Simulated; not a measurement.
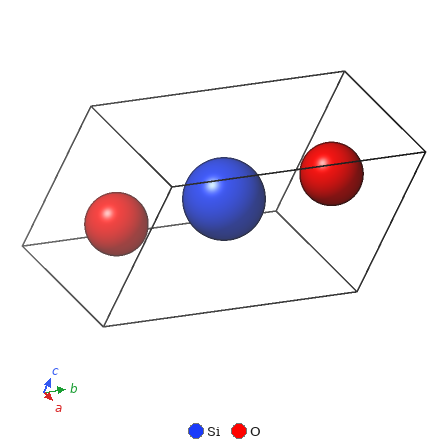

System: SiO₂, space group R-3m (No. 166) (cell built by us, not taken from a database). The picture shows the cell.

Input file:
```
crystal:
  lattice:
    - [1.3436810043, 0.7757745896, 4.5747345581]
    - [-1.3436810043, 0.7757745896, 4.5747345581]
    - [0.0, -1.5515491791, 4.5747345581]
  atoms:
    - { symbol: Si, position: [0.5, 0.5, 0.5] }
    - { symbol: O, position: [0.7666712729, 0.7666712729, 0.7666712729] }
    - { symbol: O, position: [0.2333287271, 0.2333287271, 0.2333287271] }
basis:
  ecutwfc: 420
kpoints:
  mp_grid: { grid: [12, 12, 12] }
hamiltonian:
  xc: pbe
  dispersion: d3bj
scf:
  occupations: { method: fixed }
output:
  eigenvalues: true
phonons:
  method: dfpt
  dielectric: true
  rigid_motions: translations
  eigenvectors: true
  qmesh: [3, 3, 3]
  temperatures: { t_max: 1000, t_step: 100 }
  qpath:
    path:
      - [[0.0, 0.0, 0.0], [0.5, 0.5, 0.5], [0.81416219, 0.18583781, 0.5]]
      - [[0.5, -0.18583781, 0.18583781], [0.5, 0.0, 0.0], [0.0, 0.0, 0.0], [0.34291891, -0.34291891, 0.0]]
      - [[0.65708109, 0.0, 0.34291891], [0.5, 0.0, 0.5], [0.0, 0.0, 0.0]]
    npoints: 8
```

Command:
```bash
dft run input.yaml --threads 1 --pin off --max-ram 2560MiB --backend cpu --events-out ev --progress --plain --runs-dir out
```

How it was computed, with an electronic-structure code: harmonic phonon frequencies at the irreducible points of a q mesh with atoms at rest in the given cell, q in fractions of the reciprocal cell vectors, no long-range term at q = 0, imaginary frequencies are negative, the first points where there are many; plane waves with PAW datasets. Level: PBE with D3(BJ), no spin polarisation.

wave cutoff 420 eV; k mesh 12×12×12; occupations fixed; pressure 0 GPa; phonon method linear response; q mesh 3×3×3.

Predict the phonon frequencies at several wave vectors (in fractions of the reciprocal vectors of the given cell).

No frequency is imaginary, so the structure is stable to these displacements at the wave vectors computed. The highest mode among the wave vectors computed lies at 942.6 cm⁻¹, at (0.33 0.33 0.33) (at the zone centre itself the field of polar modes is left out).

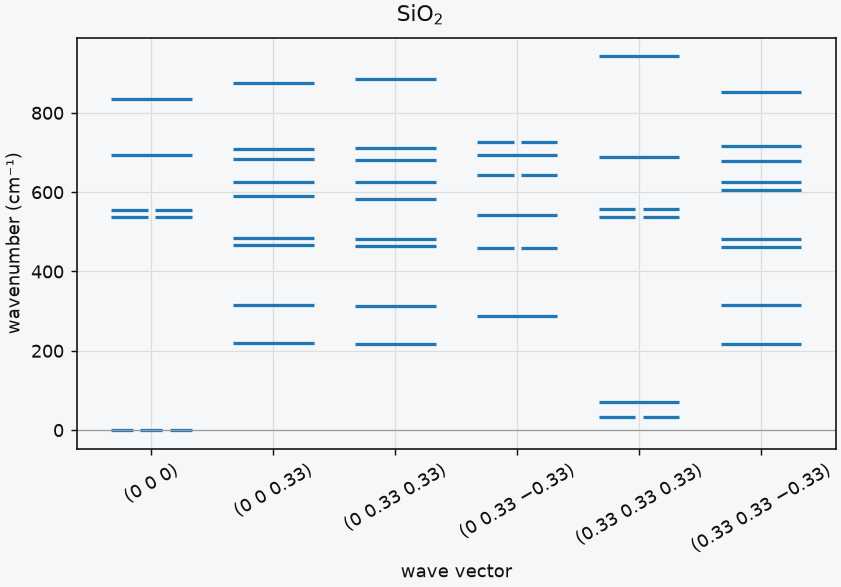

Imaginary frequencies are drawn as negative.

Time and hardware: the PBE+D3(BJ) phonon run behind this took 16 min of wall time on one thread of AMD EPYC 7R43 (Zen 3), with a peak memory of 1.6 GiB. The host was shared, so the time is rough. The program was a development build.
